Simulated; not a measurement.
# Field-gradient calculation, with input and output: Ge

The run: field-gradient calculation of Ge (Fm-3m, 1 atom in the cell). Method and program: DFT, PBE, PAW with the program's default frozen-core files, scalar-relativistic, no spin polarisation.

Its volume is 1.06 times that of the source entry. It belongs to a series of runs on one base structure; here: volume scaled by 1.06, PAW files.

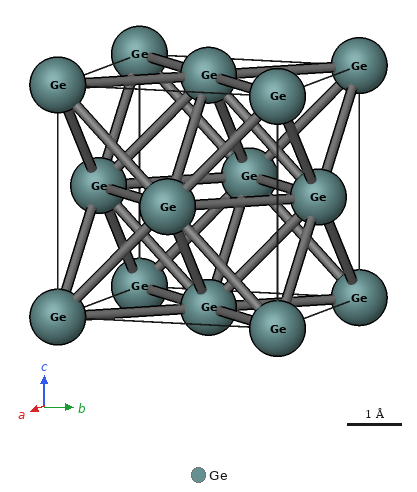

The input geometry (ball-and-stick view of the cell 4 times as large as that of the calculation, set on its symmetry axes, seen slightly off an axis). Near neighbours in the crystal (not all of them lie inside the picture): Ge has 12 Ge at 3.08 Å.

## The input
```yaml
crystal:
  lattice:
    - [0.0, 2.1812809383, 2.1812809383]
    - [2.1812809383, 0.0, 2.1812809383]
    - [2.1812809383, 2.1812809383, 0.0]
  atoms:
    - { symbol: Ge, position: [0.0, 0.0, 0.0] }
kpoints:
  mp_grid: { grid: [16, 16, 16] }
scf:
  occupations: { method: fermi_dirac, width: 0.08 }
hamiltonian:
  xc: pbe
  pseudopotentials: { kind: paw }
output:
  forces: true
  stress: true
  eigenvalues: true
  efg: { contact_densities: true }
  write_density: true
  write_potential: true
  elf: true
  volumetric_format: npy
```

Hardware: 1 thread of an x86-64 CPU, shared host.

Launched with:
```bash
dft run input.yaml --threads 1 --pin off --max-ram 2048MiB --backend cpu --events-out ev --progress --plain --runs-dir out
```

## What the program printed
```
Engine: dft, x86_64-unknown-linux-gnu
Pseudopotentials: kind: paw
Pseudopotential: Ge, paw, valence charge 14, recommended cutoff 420 eV (normal), Ge.paw
Functional definition: PBE
  parameter kappa = 0.804
  parameter beta = 0.06672455060314922
  exchange = pbe_x(kappa = kappa, mu = beta*pi^2/3)
  correlation = pbe_c(beta = beta)
Crystal: 1 atoms, lattice volume = 20.757 Å³
Basis set: ecut = 420 eV, 411 PW (Γ), exchange–correlation on 48×48×48 points (8 copies of the dense FFT grid, shifted against one another)
Bands: 11, of which v1, the nominal top of the filled ones, is band 7 counted from 1 (6 counted from 0)
Symmetry: 48 space group operations
Space group: Fm-3m (ITA 225), of the structure as read, at distance tolerance 2.7e-5 Å
k-points: 145 of 4096
Non-local potential: Ge, projectors of the file, l = 0: 2, l = 1: 2, l = 2: 3, l = 3: 1
PAW form: soft (Blöchl's): semilocal exchange-correlation on the pseudo side does not see the compensation charge
PAW one-centre angular grid: Ge, 590 points (default); XC on 64 Gauss nodes
Initial density: superposition of atomic densities (neutral atoms: chi_scale 0, normalization atom), corrected by the library's trained network
Initial wavefunctions: pseudopotential atomic-orbital guess
Functional: x = pbe(κ = 0.804, μ = 0.2195149727645171), c = pbe(β = 0.06672455060314922)
SCF iter   1: F=—  HF=-4294.645808 eV  |F-HF|=—  |Δ(HF+E_count)|=         —  Δρ=7.11e-4  dr2=1.05e-4  ethr=1.77e-3  ⟨swp⟩=5.1  Hψ=9077  notcnv=0
preconditioner: auto → none  [metal: Δε(μ)=0.014 eV  Ē_g=26.491 eV  σ=0.080 eV  W_gap=0.04  n_scr=8 (ndim 8)  ℏωp=30.5 eV  f_vac=0.000  D(μ)=0.57/eV (n_scr^D=0)  sad-step TF]
SCF iter   2: F=—  HF=-4294.645629 eV  |F-HF|=—  |Δ(HF+E_count)|=   1.79e-4  Δρ=4.65e-4  dr2=3.50e-5  ethr=7.52e-7  ⟨swp⟩=2.0  Hψ=3661  notcnv=0
SCF iter   3: F=—  HF=-4294.645637 eV  |F-HF|=—  |Δ(HF+E_count)|=   7.68e-6  Δρ=2.17e-4  dr2=8.71e-6  ethr=2.50e-7  ⟨swp⟩=2.0  Hψ=2251  notcnv=0
SCF iter   4: F=—  HF=-4294.645641 eV  |F-HF|=—  |Δ(HF+E_count)|=   4.49e-6  Δρ=8.41e-5  dr2=1.56e-6  ethr=6.22e-8  ⟨swp⟩=1.0  Hψ=1573  notcnv=0
SCF iter   5: F=—  HF=-4294.645642 eV  |F-HF|=—  |Δ(HF+E_count)|=   4.44e-7  Δρ=2.79e-5  dr2=2.22e-7  ethr=1.11e-8  ⟨swp⟩=1.0  Hψ=1573  notcnv=0
SCF iter   6: F=-4294.645642 eV  HF=-4294.645642 eV  |F-HF|=1.29e-10  |Δ(HF+E_count)|=   1.05e-7  Δρ=1.21e-6  dr2=3.69e-10  ethr=7.14e-10  ⟨swp⟩=8.1  Hψ=10118  notcnv=0
SCF 1 converged in 6 iterations: F = -4294.645642 eV  dr2 = 3.69e-10
  greatest PAW one-centre occupation: 0.998 electrons in one spin orbital (limit 2), on the Ge atom at site 0 (counted from 0), in its partial waves of l = 2
SCF converged after 6 iterations
Free energy (F): -4294.645642 eV
Harris-Foulkes:  -4294.645642 eV  (|F-HF|=1.29e-10)
Internal energy: -4294.634279 eV  (E = F + TS)
E sigma→0 (E₀):  -4294.639960 eV
Entropy (-TS):   -0.011362 eV (-11.362 meV/atom)
Fermi energy:    9.824579 eV
--- Per-component energies (eV) ---
  E_band       = -130.821519
  E_kinetic    = 108.986682
  E_local      = -2203.162609  (includes V_loc(G=0)·N_el)
  E_nonlocal   = 414.340112
  E_hartree    = 958.851812
  E_xc         = -75.062668
  E_vxc        = -63.758461  (∫ρ·V_xc dr)
  E_paw        = -2015.514795  (= ΣΔE_a)
  E_vpaw       = -304.930619  (= ΣTr[D̂ρ^β])
  E_aug_tail   = 0.000265  (compensation charges beyond the density's cutoff)
  E_ewald      = -1483.073077
  E_smearing   = -0.011362  (= −TS)
  E_closure    = -0.000000  (closes the sum)
  Σ components = -4294.645642   (vs F -4294.645642, Δ=0.00e0)
--- Forces (eV/Å), atoms counted from 1 ---
  atom   1  Ge    -0.00000000    -0.00000000    -0.00000000
  max |Σ_I F_I| component: 3.29e-32 eV/Å
--- Stress (GPa, compression-positive) ---
       -3.309454      -0.000000       0.000000
        0.000000      -3.309454      -0.000000
       -0.000000       0.000000      -3.309454
  P = ⅓ Tr σ = -3.3095 GPa (-33.095 kbar)
--- PAW observables at the nuclei: V_zz in 10²¹ V/m², potentials from the cell's mean, atoms counted from 1 ---
  atom   1  Ge V_zz =    +0.000000   η = 0.0000   by run symmetry: forbidden
            electrostatic potential = -4322.752773 V   contact ρ = 210293.278628 e/Å³
--- Band table (eV; the first three rows and the last of 145) ---
  k-point 0: bands = ["-14.9608", "-14.9608", "-14.9608", "-14.9247", "-14.9247", "-2.6660", "17.8428", "17.8428", "17.8428", "23.1319", "23.1319"]
  k-point 1: bands = ["-14.9606", "-14.9592", "-14.9592", "-14.9248", "-14.9248", "-2.5758", "16.9687", "17.7151", "17.7151", "22.5273", "23.3645"]
  k-point 2: bands = ["-14.9603", "-14.9554", "-14.9554", "-14.9244", "-14.9244", "-2.3056", "15.0752", "17.4011", "17.4011", "21.9283", "23.9080"]
  k-point 144: bands = ["-14.9544", "-14.9422", "-14.9422", "-14.9109", "-14.8793", "4.4765", "7.9178", "7.9178", "9.6227", "22.0352", "24.3000"]
```

## File rho_z.tsv
```
# z_ang	rho[e/angstrom^3]
# format = dft-planar-average/11
# lattice	0.000000000	2.181280938	2.181280938
# lattice	2.181280938	0.000000000	2.181280938
# lattice	2.181280938	2.181280938	0.000000000
# sites	1
# site	32	0.000000000	0.000000000	0.000000000
0.000000	2.280738e0
0.128533	2.057892e0
0.257066	1.539131e0
0.385600	1.009789e0
0.514133	6.367861e-1
0.642666	4.229126e-1
0.771199	3.074927e-1
0.899732	2.407483e-1
1.028266	1.987729e-1
1.156799	1.717523e-1
1.285332	1.540431e-1
1.413865	1.437317e-1
1.542399	1.404622e-1
1.670932	1.437317e-1
1.799465	1.540431e-1
1.927998	1.717523e-1
2.056531	1.987729e-1
2.185065	2.407483e-1
2.313598	3.074927e-1
2.442131	4.229126e-1
2.570664	6.367861e-1
2.699197	1.009789e0
2.827731	1.539131e0
2.956264	2.057892e0
```

## File v_z.tsv
```
# z_ang	v_es[eV]	v_tot[eV]
# format = dft-planar-average/11
# xc	pbe
# density_cutoff_ev	1680
# datasets	Ge=:simpson_from_first_knot:soft
# lattice	0.000000000	2.181280938	2.181280938
# lattice	2.181280938	0.000000000	2.181280938
# lattice	2.181280938	2.181280938	0.000000000
# sites	1
# site	32	0.000000000	0.000000000	0.000000000
0.000000	-1.357002e0	-1.346789e1
0.128533	-1.135034e0	-1.318613e1
0.257066	-4.906554e-1	-1.235476e1
0.385600	5.145159e-1	-1.103136e1
0.514133	1.796503e0	-9.311056e0
0.642666	3.282068e0	-7.304734e0
0.771199	4.919719e0	-5.146407e0
0.899732	6.624844e0	-2.986351e0
1.028266	8.212603e0	-1.006558e0
1.156799	9.449536e0	5.621500e-1
1.285332	1.024007e1	1.594396e0
1.413865	1.067039e1	2.165453e0
1.542399	1.081149e1	2.353049e0
1.670932	1.067039e1	2.165453e0
1.799465	1.024007e1	1.594396e0
1.927998	9.449536e0	5.621500e-1
2.056531	8.212603e0	-1.006558e0
2.185065	6.624844e0	-2.986351e0
2.313598	4.919719e0	-5.146407e0
2.442131	3.282068e0	-7.304734e0
2.570664	1.796503e0	-9.311056e0
2.699197	5.145159e-1	-1.103136e1
2.827731	-4.906554e-1	-1.235476e1
2.956264	-1.135034e0	-1.318613e1
```

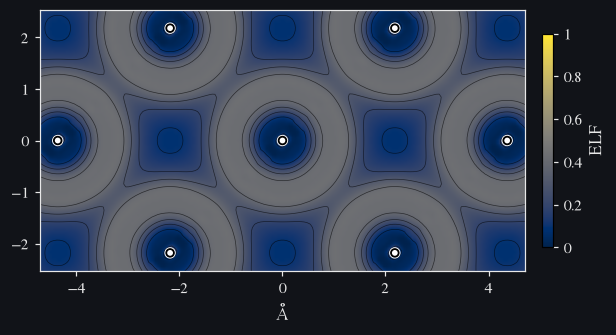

Electron localisation function on the (010) plane of the conventional cell. Circles mark the nuclei in the plane (Ge). The plane passes through Ge nuclei. In a PAW calculation such maps are meaningful between the atoms, not at the nuclei.

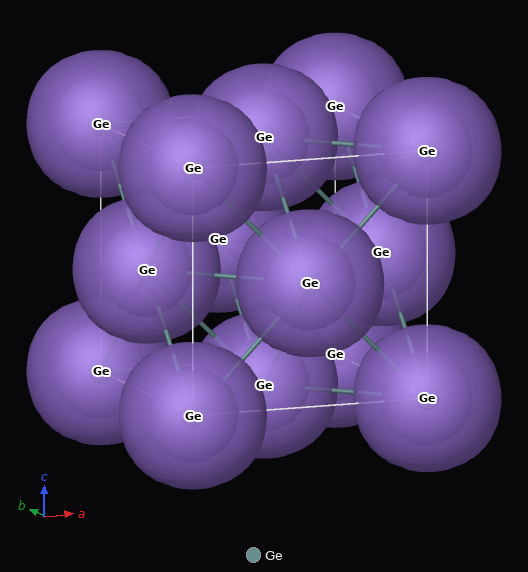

Isosurface of the electron localisation function at 0.4 (purple), seen slightly off an axis. Only the valence region is drawn (cores and ρ < 0.01 e/Å³ removed). Sticks mark near contacts. The outline is the cell set on symmetry axes.

## Summary

| quantity | value |
| --- | --- |
| outcome | converged |
| space group (tolerance 0.01 Å) | Fm-3m (225) |
| electrons treated | 14 |
| free energy | −4294.6456 eV |
| Fermi energy | 9.825 eV |
| pressure | −3.31 GPa |
| field gradient V_zz (10²¹ V/m²) | zero at all sites |
| largest force (length of the vector) | under 0.001 eV/Å |
| wall time | 10 s (CPU time 5.6 s; the host was busy) |
| peak memory | 0.42 GiB |
